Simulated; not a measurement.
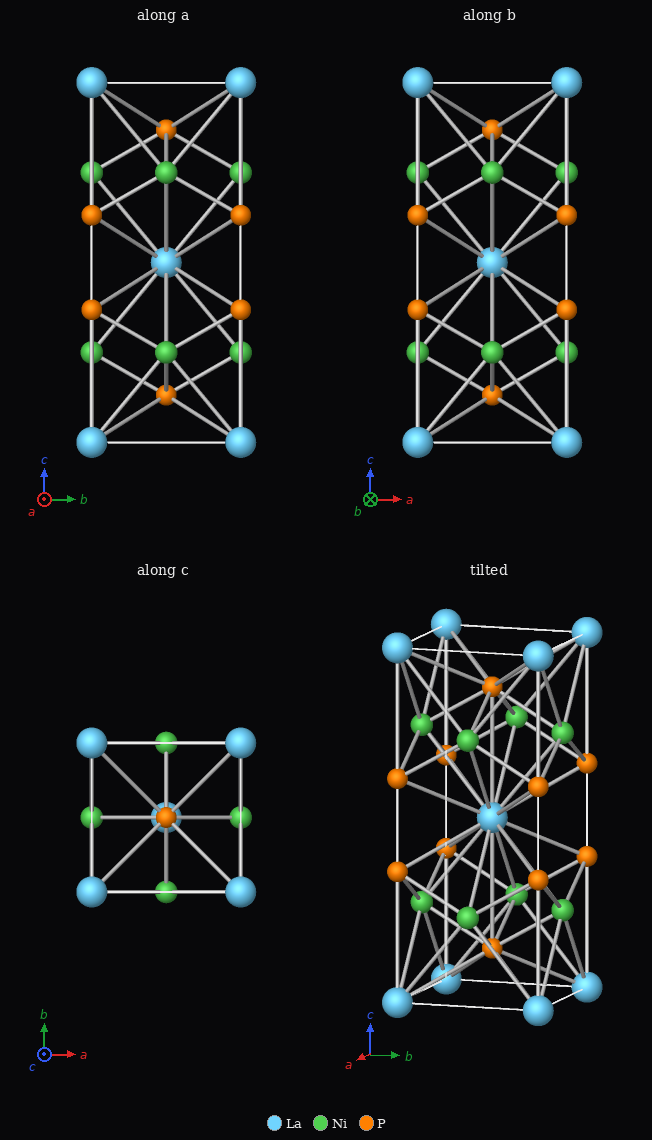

A ball-and-stick rendering, viewed along the a axis, along the b axis, along the c axis and slightly off an axis. The parallelepiped is the conventional unit cell.

Lattice parameters: a = 4.0074 Å, b = 4.0074 Å, c = 9.6798 Å, α = 90.000°, β = 90.000°, γ = 90.000°.

Transcribe the picture into a CIF with its space group and independent sites, with free fractional coordinates to two decimals.

Answer.
```cif
data_structure
_symmetry_space_group_name_H-M 'I 4/m m m'
_symmetry_Int_Tables_number 139
_cell_length_a 4.0074
_cell_length_b 4.0074
_cell_length_c 9.6798
_cell_angle_alpha 90.000
_cell_angle_beta 90.000
_cell_angle_gamma 90.000
_cell_volume 155.45
loop_
_atom_site_label
_atom_site_type_symbol
_atom_site_symmetry_multiplicity
_atom_site_Wyckoff_symbol
_atom_site_fract_x
_atom_site_fract_y
_atom_site_fract_z
_atom_site_occupancy
La1 La 2 a 0.00 0.00 0.00 1
Ni1 Ni 4 d 0.00 0.50 0.25 1
P1 P 4 e 0.00 0.00 0.37 1
```

Starting structure: a structure type known for this compound. Earlier steps of the study may have refined or changed the cell and positions. A calculation with the program used it as input.

Timing: a run of the PBE single point with spin-orbit coupling behind this (5 atoms in its input) needed 2 min on 4 threads of Arm Neoverse V2, with a peak memory of 1.5 GiB. Command: `dft run input.yaml --threads 4 --pin off --max-ram 8192MiB --backend cpu --events-out ev --progress --plain --runs-dir out`. The host was shared with other jobs. The program was a development build.
